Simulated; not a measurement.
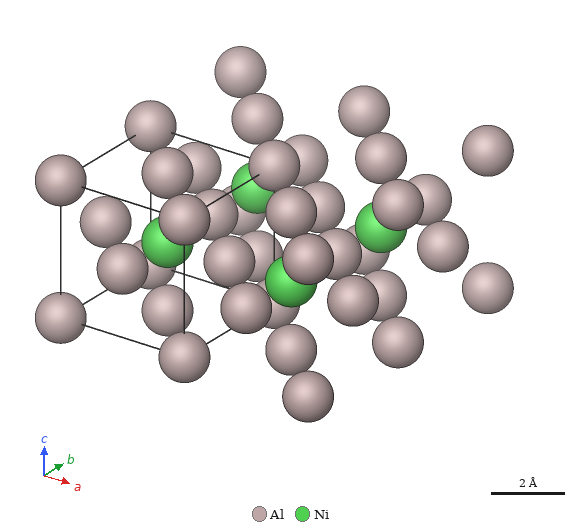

Solid Al₄Ni (a generated structure, set up in Pm-3m) (coarse preliminary run), before the relaxation. Style: spheres-only. Shown: the cell of the calculation, repeated 2 × 2 × 1 with one cell outlined, from a free direction.

The calculation used DFT PBE, scalar-relativistic, plane waves, PAW.

Input file:
```yaml
crystal:
  lattice:
    - [4.20020007, 0.0, 0.0]
    - [0.0, 4.20020007, 0.0]
    - [0.0, 0.0, 4.20020007]
  atoms:
    - { symbol: Al, position: [0.0, 0.0, 0.0] }
    - { symbol: Al, position: [0.5, 0.5, 0.0] }
    - { symbol: Al, position: [0.5, 0.0, 0.5] }
    - { symbol: Al, position: [0.0, 0.5, 0.5] }
    - { symbol: Ni, position: [0.5, 0.5, 0.5], spin: 2.0 }
basis:
  ecutwfc: 420
kpoints:
  mp_grid: { grid: [4, 4, 4] }
hamiltonian:
  xc: pbe
scf:
  occupations: { method: gaussian, width: 0.1 }
  lower_state_search: "off"
output:
  forces: true
  stress: true
  eigenvalues: true
  populations: true
magnetization:
  spin_polarized: true
relax:
  adjacent_minimum: "off"
  f_tol: 0.04
  max_steps: 70
  cell: { stress_tol: 0.4 }
```

Launched with:
```bash
dft run input.yaml --threads 1 --pin off --max-ram 2560MiB --backend cpu --events-out ev --progress --plain --runs-dir out
```

Q: What does the optimiser find from here?

A: The energy falls by 230 meV per atom in 4 accepted moves (6 points after the start). All forces vanish by symmetry, so only the cell relaxes. Pressure: 25.03 GPa at the start and 0.04 GPa at the end. The SCF was repeated twice at an unchanged geometry on a basis and grid sized afresh for the cell, which shifted the energy by 4.0 meV per atom at most. The atoms keep their places relative to the cell (all moves are under 0.005 Å). Cell: a = b = c 4.200 → 4.509 Å (+7.3 %). Volume +23.7 %. Some distances before and after: Al2–Ni5 2.100 → 2.254 Å. The space group stays Pm-3m (No. 221). The program noted that the starting moments weren't kept. Cost: 39 s on 1 thread of Arm Neoverse N1, with other jobs on the host, peak memory 0.34 GiB.

Final geometry:

```xyz
5
Lattice="4.5088 0.0000 0.0000 0.0000 4.5088 0.0000 0.0000 0.0000 4.5088" Properties=species:S:1:pos:R:3 pbc="T T T"
Al    4.5088    4.5088    4.5088
Al    2.2544    2.2544    4.5088
Al    2.2544    4.5088    2.2544
Al    4.5088    2.2544    2.2544
Ni    2.2544    2.2544    2.2544
```

After the run, drawn alike:

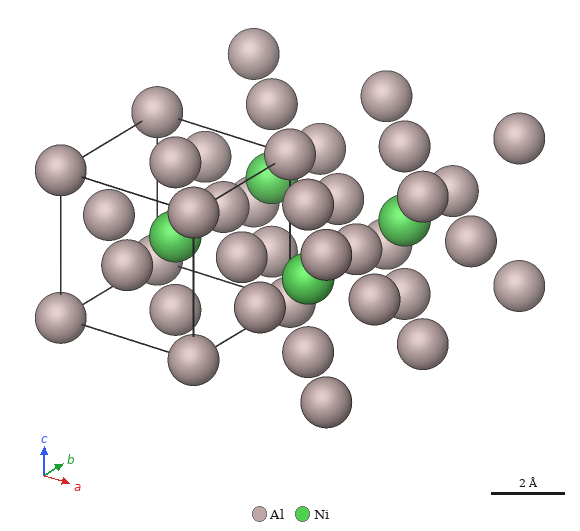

Limits of the set-up: the k-point mesh may be coarse for a cell with partly filled bands.
